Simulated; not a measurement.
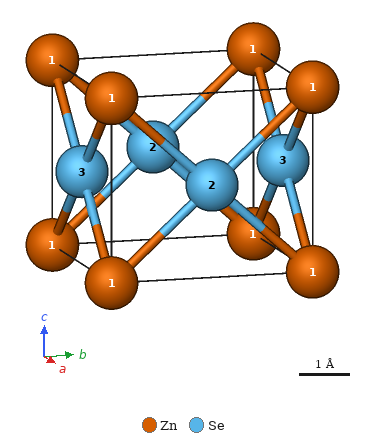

*The input geometry (ball-and-stick view of the cell of the calculation, seen slightly off an axis; atoms are numbered from 1 in the order of the input).*

# ZnSe2: geometry relaxation (part 1 of 2)

ZnSe2 (P4/mmm, 3 atoms in the cell), computed with DFT PBE, scalar-relativistic, plane waves, PAW, no spin polarisation.

The structure was made by a generator, so it may or may not be a known phase. Figures and captions count atoms from 1; the log counts them from 0 in places.

### Output
```
Engine: dft, x86_64-unknown-linux-gnu
Pseudopotentials: kind: paw
Pseudopotential: Zn, paw, valence charge 12, recommended cutoff 420 eV (normal), Zn.paw
Pseudopotential: Se, paw, valence charge 16, recommended cutoff 420 eV (normal), Se.paw
Functional definition: PBE
  parameter kappa = 0.804
  parameter beta = 0.06672455060314922
  exchange = pbe_x(kappa = kappa, mu = beta*pi^2/3)
  correlation = pbe_c(beta = beta)
Crystal: 3 atoms, lattice volume = 66.102 Å³
Basis set: ecut = 420 eV, 1297 PW (Γ), exchange–correlation on 60×60×54 points (8 copies of the dense FFT grid, shifted against one another)
Bands: 27, of which v1, the nominal top of the filled ones, is band 22 counted from 1 (21 counted from 0)
Symmetry: 16 space group operations
Space group: P4/mmm (ITA 123), of the structure as read, at distance tolerance 4.0e-5 Å
k-points: 196 of 1728
Non-local potential: Zn, projectors of the file, l = 0: 2, l = 1: 2, l = 2: 3, l = 3: 1
Non-local potential: Se, projectors of the file, l = 0: 2, l = 1: 2, l = 2: 3, l = 3: 1
PAW form: soft (Blöchl's): semilocal exchange-correlation on the pseudo side does not see the compensation charge
PAW one-centre angular grid: Zn, 590 points (default); XC on 64 Gauss nodes
PAW one-centre angular grid: Se, 590 points (default); XC on 64 Gauss nodes
Initial density: superposition of atomic densities (neutral atoms: chi_scale 0, normalization atom), corrected by the library's trained network
Initial wavefunctions: pseudopotential atomic-orbital guess
Functional: x = pbe(κ = 0.804, μ = 0.2195149727645171), c = pbe(β = 0.06672455060314922)
SCF iter   1: F=—  HF=-14257.005426 eV  |F-HF|=—  |Δ(HF+E_count)|=         —  Δρ=2.35e-3  dr2=3.99e-3  ethr=1.77e-3  ⟨swp⟩=5.5  Hψ=22329  notcnv=0
preconditioner: auto → LDOS  [metal: Δε(μ)=0.002 eV  Ē_g=10.502 eV  σ=0.100 eV  W_gap=0.01  n_scr=18 (ndim 8)  ℏωp=22.4 eV  f_vac=0.071  D(μ)=1.11/eV (n_scr^D=6)  β→1.0]
SCF iter   2: F=—  HF=-14257.005383 eV  |F-HF|=—  |Δ(HF+E_count)|=   4.34e-5  Δρ=3.04e-3  dr2=3.55e-3  ethr=9.08e-6  ⟨swp⟩=2.0  Hψ=9643  notcnv=0  defer=22
SCF iter   3: F=—  HF=-14257.003983 eV  |F-HF|=—  |Δ(HF+E_count)|=   1.40e-3  Δρ=1.23e-3  dr2=6.23e-4  ethr=8.08e-6  ⟨swp⟩=2.0  Hψ=7095  notcnv=0  defer=30
SCF iter   4: F=—  HF=-14257.003599 eV  |F-HF|=—  |Δ(HF+E_count)|=   3.84e-4  Δρ=1.84e-4  dr2=1.47e-5  ethr=1.42e-6  ⟨swp⟩=2.0  Hψ=6941  notcnv=0  defer=30
SCF iter   5: F=—  HF=-14257.003590 eV  |F-HF|=—  |Δ(HF+E_count)|=   9.13e-6  Δρ=2.45e-5  dr2=3.85e-7  ethr=3.33e-8  ⟨swp⟩=2.9  Hψ=9985  notcnv=0  defer=30
SCF iter   6: F=-14257.003590 eV  HF=-14257.003590 eV  |F-HF|=2.12e-8  |Δ(HF+E_count)|=   1.12e-7  Δρ=5.28e-6  dr2=1.52e-8  ethr=2.27e-10  ⟨swp⟩=11.1  Hψ=47833  notcnv=0
SCF 1 converged in 6 iterations: F = -14257.003590 eV  dr2 = 1.52e-8
  greatest PAW one-centre occupation: 1.000 electrons in one spin orbital (limit 2), on the Se atom at site 1 (counted from 0), in its partial waves of l = 2
relax step   1: F+E_penalty+E_count = -14257.00358957 eV  Δ(F+E_penalty+E_count) = +0.000e0 eV  max|allowed force component| = 4.064e-29 eV/Å  Δτ_max = 0.0000 Å  P = -0.458 GPa  Ω = 66.102 Å³  (6 SCF iters, dr2 threshold 1.00e-7 eV, accepted)
Crystal: 3 atoms, lattice volume = 65.234 Å³
Basis set: ecut = 420 eV, 1293 PW (Γ), exchange–correlation on 60×60×54 points (8 copies of the dense FFT grid, shifted against one another)
Initial density: handed on by an earlier stage of this run
Initial wavefunctions: those handed on with the density
iter 1 solved again at ethr=2.29e-6 eV; its pass at ethr=3.10e-3 eV (dr2=1.01e-3 eV) is discarded
SCF iter   1: F=—  HF=-14257.007187 eV  |F-HF|=—  |Δ(HF+E_count)|=         —  Δρ=1.35e-3  dr2=9.33e-4  ethr=2.29e-6  ⟨swp⟩=1.9  Hψ=30833  notcnv=0
preconditioner: auto → LDOS  [metal: Δε(μ)=0.007 eV  Ē_g=10.526 eV  σ=0.100 eV  W_gap=0.04  n_scr=18 (ndim 8)  ℏωp=22.5 eV  f_vac=0.072  D(μ)=0.95/eV (n_scr^D=4)  β→1.0]
SCF iter   2: F=—  HF=-14257.007288 eV  |F-HF|=—  |Δ(HF+E_count)|=   1.01e-4  Δρ=1.23e-3  dr2=6.04e-4  ethr=2.12e-6  ⟨swp⟩=2.0  Hψ=7752  notcnv=0
SCF iter   3: F=—  HF=-14257.007067 eV  |F-HF|=—  |Δ(HF+E_count)|=   2.21e-4  Δρ=5.03e-4  dr2=1.07e-4  ethr=1.37e-6  ⟨swp⟩=2.1  Hψ=7450  notcnv=0
SCF iter   4: F=—  HF=-14257.007028 eV  |F-HF|=—  |Δ(HF+E_count)|=   3.84e-5  Δρ=7.96e-5  dr2=3.12e-6  ethr=2.42e-7  ⟨swp⟩=2.0  Hψ=6958  notcnv=0
SCF iter   5: F=-14257.007026 eV  HF=-14257.007027 eV  |F-HF|=1.34e-7  |Δ(HF+E_count)|=   1.51e-6  Δρ=1.39e-5  dr2=1.11e-7  ethr=6.82e-10  ⟨swp⟩=7.3  Hψ=40483  notcnv=0
SCF 2 converged in 5 iterations: F = -14257.007026 eV  dr2 = 1.11e-7
  greatest PAW one-centre occupation: 1.000 electrons in one spin orbital (limit 2), on the Se atom at site 2 (counted from 0), in its partial waves of l = 2
relax step   2: F+E_penalty+E_count = -14257.00702647 eV  Δ(F+E_penalty+E_count) = -3.437e-3 eV  max|allowed force component| = 1.611e-30 eV/Å  Δτ_max = 0.0000 Å  P = +0.637 GPa  Ω = 65.234 Å³  energy of the carried Pulay correction = +1.965e-4 eV  (5 SCF iters, dr2 threshold 3.00e-7 eV, accepted)
Crystal: 3 atoms, lattice volume = 65.823 Å³
Basis set: ecut = 420 eV, 1309 PW (Γ), exchange–correlation on 60×60×54 points (8 copies of the dense FFT grid, shifted against one another)
iter 1 solved again at ethr=4.48e-7 eV; its pass at ethr=3.10e-3 eV (dr2=1.97e-4 eV) is discarded
SCF iter   1: F=—  HF=-14257.009668 eV  |F-HF|=—  |Δ(HF+E_count)|=         —  Δρ=5.44e-4  dr2=2.02e-4  ethr=4.48e-7  ⟨swp⟩=2.1  Hψ=29954  notcnv=0
preconditioner: auto → LDOS  [metal: Δε(μ)=0.016 eV  Ē_g=10.470 eV  σ=0.100 eV  W_gap=0.09  n_scr=18 (ndim 8)  ℏωp=22.4 eV  f_vac=0.074  D(μ)=1.04/eV (n_scr^D=6)  β→1.0]
SCF iter   2: F=—  HF=-14257.009699 eV  |F-HF|=—  |Δ(HF+E_count)|=   3.12e-5  Δρ=5.98e-4  dr2=1.42e-4  ethr=4.48e-7  ⟨swp⟩=2.1  Hψ=7839  notcnv=0
SCF iter   3: F=—  HF=-14257.009658 eV  |F-HF|=—  |Δ(HF+E_count)|=   4.16e-5  Δρ=3.02e-4  dr2=3.38e-5  ethr=3.24e-7  ⟨swp⟩=2.0  Hψ=7221  notcnv=0
SCF iter   4: F=—  HF=-14257.009635 eV  |F-HF|=—  |Δ(HF+E_count)|=   2.28e-5  Δρ=5.69e-5  dr2=1.21e-6  ethr=7.69e-8  ⟨swp⟩=2.0  Hψ=6908  notcnv=0
SCF iter   5: F=-14257.009634 eV  HF=-14257.009634 eV  |F-HF|=1.23e-7  |Δ(HF+E_count)|=   9.68e-7  Δρ=1.16e-5  dr2=6.58e-8  ethr=6.82e-10  ⟨swp⟩=9.8  Hψ=46107  notcnv=0
SCF 3 converged in 5 iterations: F = -14257.009634 eV  dr2 = 6.58e-8
relax step   3: F+E_penalty+E_count = -14257.00963370 eV  Δ(F+E_penalty+E_count) = -2.607e-3 eV  max|allowed force component| = 2.136e-31 eV/Å  Δτ_max = 0.0000 Å  P = -0.042 GPa  Ω = 65.823 Å³  energy of the carried Pulay correction = +6.070e-5 eV  (5 SCF iters, dr2 threshold 3.00e-7 eV, accepted)
Crystal: 3 atoms, lattice volume = 65.784 Å³
iter 1 solved again at ethr=1.75e-9 eV; its pass at ethr=3.10e-3 eV (dr2=7.72e-7 eV) is discarded
SCF iter   1: F=—  HF=-14257.009637 eV  |F-HF|=—  |Δ(HF+E_count)|=         —  Δρ=2.47e-5  dr2=5.02e-7  ethr=1.75e-9  ⟨swp⟩=3.3  Hψ=27867  notcnv=0
preconditioner: auto → LDOS  [metal: Δε(μ)=0.009 eV  Ē_g=10.481 eV  σ=0.100 eV  W_gap=0.05  n_scr=18 (ndim 8)  ℏωp=22.4 eV  f_vac=0.073  D(μ)=1.03/eV (n_scr^D=6)  β→1.0]
SCF iter   2: F=—  HF=-14257.009652 eV  |F-HF|=—  |Δ(HF+E_count)|=   1.46e-5  Δρ=1.49e-5  dr2=9.90e-8  ethr=1.14e-9  ⟨swp⟩=2.0  Hψ=9604  notcnv=0
SCF iter   3: F=—  HF=-14257.009652 eV  |F-HF|=—  |Δ(HF+E_count)|=   3.43e-8  Δρ=7.39e-6  dr2=2.23e-8  ethr=2.25e-10  ⟨swp⟩=2.0  Hψ=9602  notcnv=0
SCF iter   4: F=-14257.009652 eV  HF=-14257.009652 eV  |F-HF|=2.40e-9  |Δ(HF+E_count)|=   1.63e-8  Δρ=2.04e-6  dr2=1.82e-9  ethr=2.03e-11  ⟨swp⟩=7.5  Hψ=29737  notcnv=0
SCF 4 converged in 4 iterations: F = -14257.009652 eV  dr2 = 1.82e-9
relax step   4: F+E_penalty+E_count = -14257.00965156 eV  Δ(F+E_penalty+E_count) = -1.786e-5 eV  max|allowed force component| = 2.876e-32 eV/Å  Δτ_max = 0.0000 Å  P = -0.002 GPa  Ω = 65.784 Å³  energy of the carried Pulay correction = +6.967e-5 eV  (4 SCF iters, dr2 threshold 8.91e-9 eV, accepted)
Initial wavefunctions: pseudopotential atomic-orbital guess (no wavefunctions were taken with the density)
iter 1 solved again at ethr=2.09e-7 eV; its pass at ethr=3.10e-3 eV (dr2=9.19e-5 eV) is discarded
SCF iter   1: F=—  HF=-14257.008797 eV  |F-HF|=—  |Δ(HF+E_count)|=         —  Δρ=2.67e-4  dr2=1.03e-6  ethr=2.09e-7  ⟨swp⟩=2.7  Hψ=33864  notcnv=0
SCF iter   2: F=—  HF=-14257.009580 eV  |F-HF|=—  |Δ(HF+E_count)|=   7.83e-4  Δρ=8.96e-6  dr2=4.81e-8  ethr=2.34e-9  ⟨swp⟩=2.0  Hψ=7750  notcnv=0
SCF iter   3: F=—  HF=-14257.009580 eV  |F-HF|=—  |Δ(HF+E_count)|=   2.14e-8  Δρ=1.47e-5  dr2=7.80e-8  ethr=1.09e-10  ⟨swp⟩=2.0  Hψ=9613  notcnv=0
SCF iter   4: F=—  HF=-14257.009580 eV  |F-HF|=—  |Δ(HF+E_count)|=   4.34e-8  Δρ=3.05e-6  dr2=4.28e-9  ethr=1.09e-10  ⟨swp⟩=2.0  Hψ=7358  notcnv=0
SCF iter   5: F=—  HF=-14257.009580 eV  |F-HF|=—  |Δ(HF+E_count)|=   2.24e-9  Δρ=2.28e-7  dr2=5.43e-11  ethr=9.73e-12  ⟨swp⟩=2.1  Hψ=9346  notcnv=0
SCF iter   6: F=-14257.009580 eV  HF=-14257.009580 eV  |F-HF|=1.82e-12  |Δ(HF+E_count)|=  5.09e-11  Δρ=5.44e-8  dr2=3.40e-12  ethr=1.00e-12  ⟨swp⟩=5.7  Hψ=24623  notcnv=0
SCF 5 converged in 6 iterations: F = -14257.009580 eV  dr2 = 3.40e-12
relax step   5: F+E_penalty+E_count = -14257.00958023 eV  Δ(F+E_penalty+E_count) = +7.133e-5 eV  max|allowed force component| = 5.259e-31 eV/Å  Δτ_max = 0.0000 Å  P = -0.002 GPa  Ω = 65.784 Å³  stress off target by 2.35e-3 GPa  SCF on the basis re-selected at this cell (its energy is not comparable with the rows above)  (6 SCF iters)
```

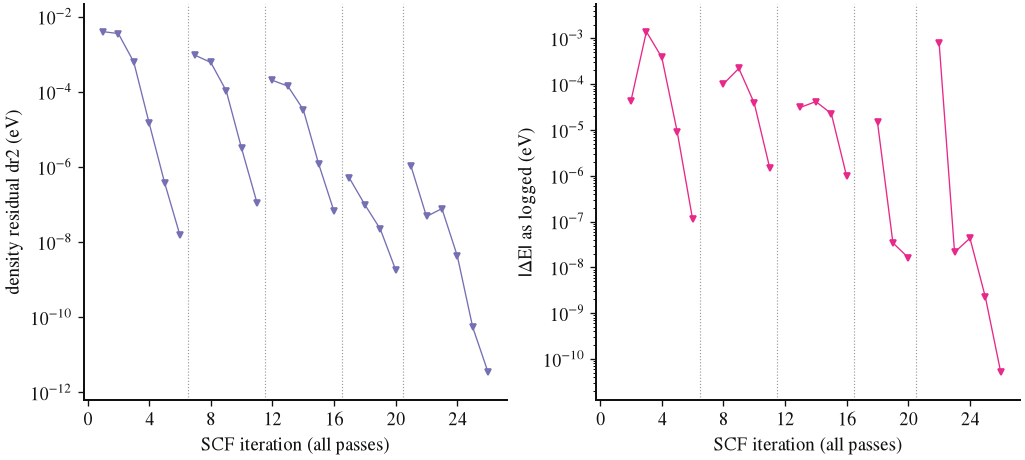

*Convergence of the self-consistent field: density residual dr2 and size of the energy change against the SCF iteration. The dotted lines part the SCF passes of the relaxation: geometry steps, rejected trials and re-solves on a re-selected basis.*

The 5 passes take 4 to 6 iterations each, 26 in all.

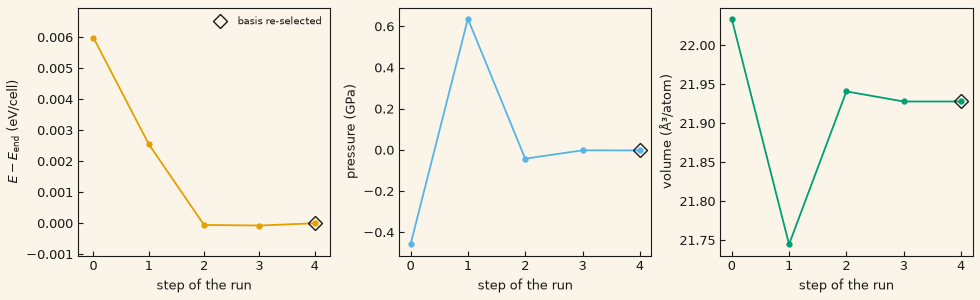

*Progress of the relaxation, step by step (the first geometry is step 0 here and step 1 in the log).*

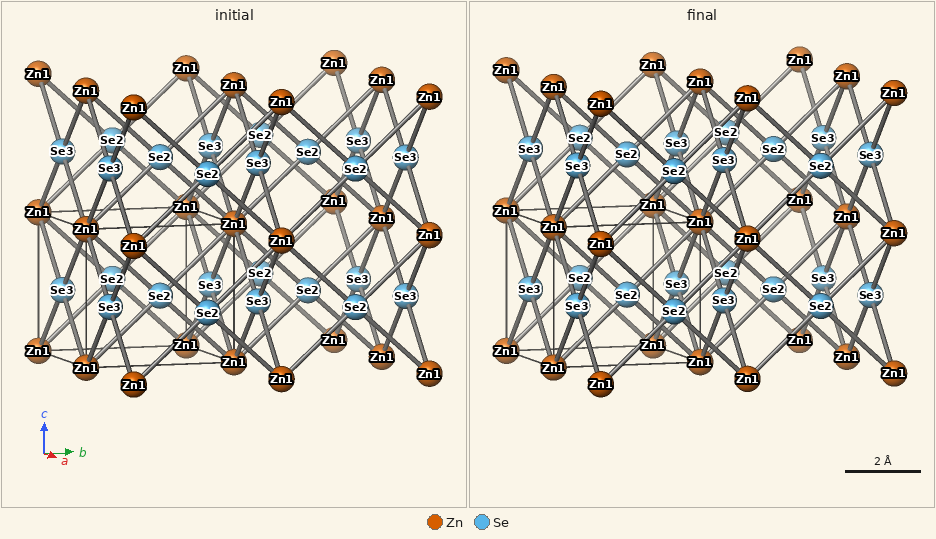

*Before (left) and after (right) the relaxation, at one scale (ball-and-stick view of the cell of the calculation, repeated 2 × 2 × 2, seen slightly off an axis).*

No atom moves by more than 0.005 Å relative to the cell. Cell: a = b 4.192 → 4.156 Å (−0.9 %), c 3.762 → 3.809 Å (+1.3 %). Volume −0.5 %. The space group stays P4/mmm (No. 123). The energy falls by 6.1 meV per cell of the calculation in 3 geometry steps. All forces vanish by symmetry, so only the cell relaxes. The pressure goes from −0.46 to 0.00 GPa. A last SCF at the same geometry on a re-selected plane-wave basis shifts the energy by +0.1 meV per cell of the calculation. (Atoms are counted from 1 in the order of the input.)

Time and hardware: the PBE cell relaxation behind this (3 atoms in its input) took 48 s of wall time on one thread of Intel Xeon 6975P-C (Granite Rapids), with a peak memory of 0.58 GiB. Launch command: `dft run input.yaml --threads 1 --pin off --max-ram 2560MiB --backend cpu --events-out ev --progress --plain --runs-dir out`. The host was shared, and the program was a development build.
